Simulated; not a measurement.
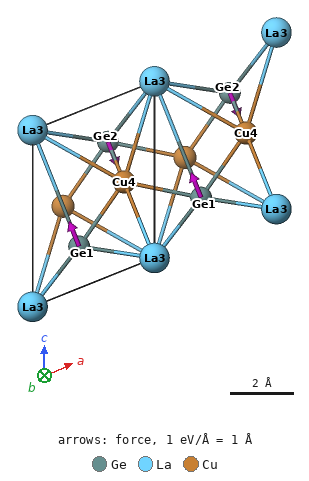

Starting geometry of solid LaCu$_{2}$Ge$_{2}$ (a generated structure, set up in I4/mmm) with the computed forces as purple arrows. Style: ball-and-stick. Shown: the cell of the calculation, repeated 2 × 1 × 1 with one cell outlined, along the b axis.

The start is a swapped structure.

The calculation used DFT, PAW plane waves, r2SCAN.

Input file:
```yaml
crystal:
  lattice:
    - [0.0, 4.224999, 0.0]
    - [4.224999, 0.0, 0.0]
    - [2.1125, 2.1125, -5.274085]
  atoms:
    - { symbol: Ge, position: [0.382, 0.382, 0.236] }
    - { symbol: Ge, position: [0.618, 0.618, 0.764] }
    - { symbol: La, position: [0.0, 0.0, 0.0] }
    - { symbol: Cu, position: [0.75, 0.25, 0.5] }
    - { symbol: Cu, position: [0.25, 0.75, 0.5] }
  symmetry: { tolerance: 0.0003 }
kpoints:
  mp_grid: { grid: [7, 7, 7], shift: [0, 0, 0] }
magnetization:
  spin_polarized: false
scf:
  occupations: { method: gaussian, width: 0.2189 }
  lower_state_search: "off"
hamiltonian:
  pseudopotentials: { kind: paw }
  xc: r2scan
basis:
  ecutwfc: 500
  fft_grid_basis: typed
relax:
  max_steps: 40
  cell: { p_target: 0.0 }
output:
  forces: true
  stress: true
  eigenvalues: true
  bader: true
  populations: true
  elf: true
  write_potential: true
  volumetric_format: npy
  dos:
    e_range: [-12, 8]
    de: 0.05
    projected: { site_lists: { Cu: [Cu], Ge: [Ge], La: [La] } }
  write_density: true
checkpoint:
  read: saved_state
```

Launched with:
```bash
dft run input.yaml --threads 2 --pin off --max-ram 2560MiB --backend cpu --events-out ev --progress --plain --runs-dir out
```

Q: Is this structure relaxed? If not, where do the atoms go?

A: It isn't relaxed: the largest force vector, on Ge atoms, is 0.89 eV/Å. The atoms end up moving mostly along the starting forces (cosine between the two patterns 1.00). The energy falls by 25.1 meV per atom in 3 accepted moves (4 points after the start). The largest force component goes from 0.89 to 0.0015 eV/Å. The pressure goes from −3.66 to −0.01 GPa. The SCF was repeated once at an unchanged geometry on a basis and grid sized afresh for the cell, which shifted the energy by 0.3 meV per atom at most. The largest moves relative to the cell, 0.079 Å, are those of Ge1 and Ge2. Ge1 goes along [−1 −1 2]. Cu and La stay in place. The drawn cell changes as follows: a = b 4.225 → 4.220 Å (−0.1 %), c 6.061 → 5.891 Å (−2.8 %), α 69.6° → 69.0°, β 69.6° → 69.0°; the volume changes by −3.9 %. Near-neighbour distances that change, for instance: Ge1–La3 4.029 → 3.801 Å, La3–Cu4 3.379 → 3.302 Å, Ge1–Cu4 2.530 → 2.459 Å, Ge1–Ge2 2.489 → 2.556 Å. The space group stays I4/mmm (No. 139).

Timing: the run behind this (5 atoms in its input) took 2.9 min (wall time) on 2 threads of Arm Neoverse N1, with a peak memory of 0.73 GiB. The host was shared, and the program was a development build.
